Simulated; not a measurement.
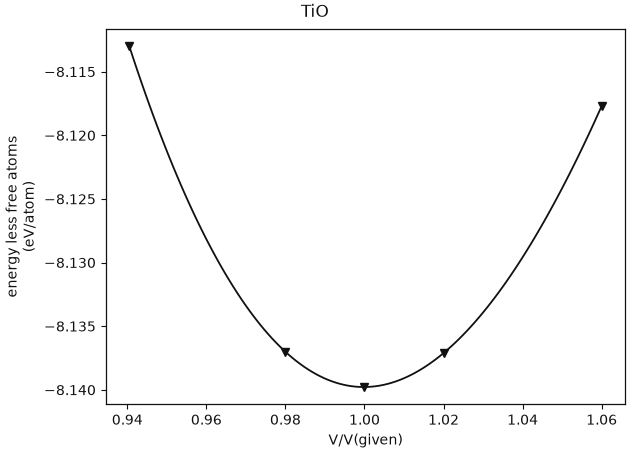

Method: periodic Kohn-Sham DFT of a crystal at fixed atoms, scaled to the stated factor times the given cell, energy less spherical unpolarised free atoms. Level: PBE.

method all-electron LAPW; relativity scalar; k mesh 14×14×14; occupations Fermi–Dirac; smearing width 0.05 eV; basis error target 0.5 (meV/atom); nucleus Gaussian.

Starting cell:
```xyz
2
Lattice="0.0000 2.1406 2.1406 2.1406 0.0000 2.1406 2.1406 2.1406 0.0000" Properties=species:S:1:pos:R:3 pbc="T T T"
Ti    0.0000    0.0000    0.0000
O     2.1406    2.1406    2.1406
```

Figure. Energy less free atoms against V/V(given) for TiO, space group Fm-3m (No. 225) (cell built by us, not taken from a database).

V(given) is 9.81 Å³/atom.

A third-order Birch–Murnaghan fit gives V0 = 9.81 Å³/atom, B0 = 222 GPa and B′ = 4.6. The energy less free atoms is −8.1130 eV/atom at V/V(given) 0.941 and −8.1177 eV/atom at 1.060; the lowest computed point is at V/V(given) 1.000 (−8.1398 eV/atom), and no other minimum shows.

Timing: 5 timed runs behind this (inputs of 2 atoms) needed 21 to 33 s of wall time each (median 24 s), on one thread (processor not recorded). The program was a development build.
